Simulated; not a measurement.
A periodic structure is given below.

```
CELL_PARAMETERS angstrom
4.19034 0.00000 0.00000
-2.09517 3.62894 0.00000
0.00000 0.00000 6.92121
ATOMIC_POSITIONS crystal
Sc 0.00000 0.00000 0.00000
Sc 0.00000 0.00000 0.50000
Te 0.33333 0.66667 0.25000
Te 0.66667 0.33333 0.75000
```

Q: Summarise the structure in words.

A: It has the composition ScTe. It is primitive hexagonal, space group P6_3/mmc (No. 194). Type of structure: nickel arsenide (NiAs) type. The cell has 4 atoms, namely 2 Sc, 2 Te. The coordination shell of Sc holds six Te in an octahedral arrangement at 2.97 Å. Te bonds to six Sc in a distorted trigonal prismatic arrangement at 2.97 Å. The bonds build a three-dimensional framework.

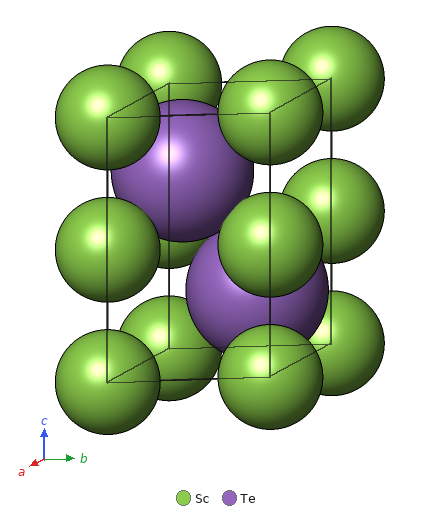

The structure above is drawn in space-filling style and viewed slightly off an axis. The wireframe shows the conventional unit cell. Colours: scandium green, tellurium purple.

The model was built from a structure type known for this compound. It was relaxed at fixed volume with DFT PBE, scalar-relativistic, plane waves, PAW.

Time and hardware: the PBE fixed-volume relaxation behind this (4 atoms in its input) needed 15 s of wall time on 2 threads of Arm Neoverse V2, with a peak memory of 0.48 GiB. The host was shared, and the program was a development build.
